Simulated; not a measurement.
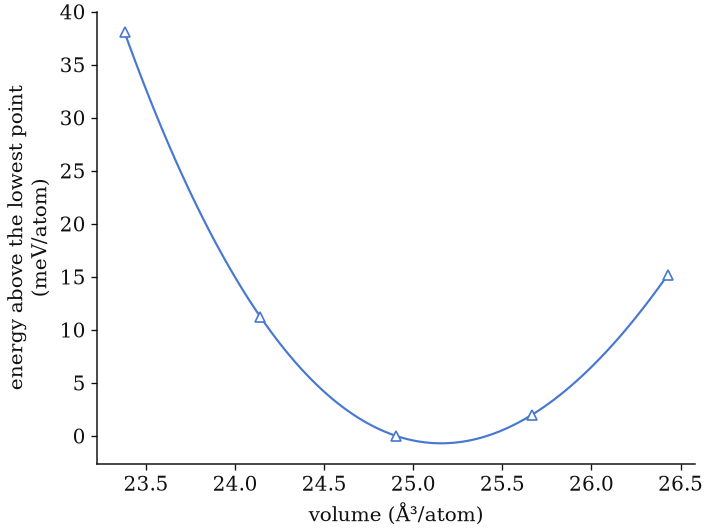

The plot gives the computed energy above the lowest point against volume for LaS, space group Fm-3m (No. 225) (one of a set of cubic test structures, which need not be the stable phase).

Computed with a development build: equation of state of a cubic crystal from periodic Kohn-Sham density functional theory without spin, third-order Birch-Murnaghan fit to the free energies; pressure corrected for the finite basis. Level: HSE06.

```csv
setting,value
structure type,rock salt
atoms in cell,2
space group number,225
lattice centring,face-centred primitive
k mesh,4×4×4
occupation method,Fermi–Dirac
occupation width,0.1 eV
wave cutoff,700 eV
datasets,hard PAW
density tolerance,1e-10 eV
bands,18
density cutoff ratio,4
search for lower states,default
exchange singularity,regularized
```

From this curve and the settings, what does the calculation give for the pressure at the same points?

The pressure falls from 7.5 GPa at volume 23.38 Å³/atom to −3.8 GPa at 26.43 Å³/atom, and changes sign near 25.17 Å³/atom.

```tsv
volume (Å³/atom)	pressure (GPa)
23.38	7.5
24.14	3.9
24.90	0.9
25.67	-1.7
26.43	-3.8
```

Keep in mind: coarse k-mesh, values are not converged in k; pseudopotentials made with PBE, not this functional.
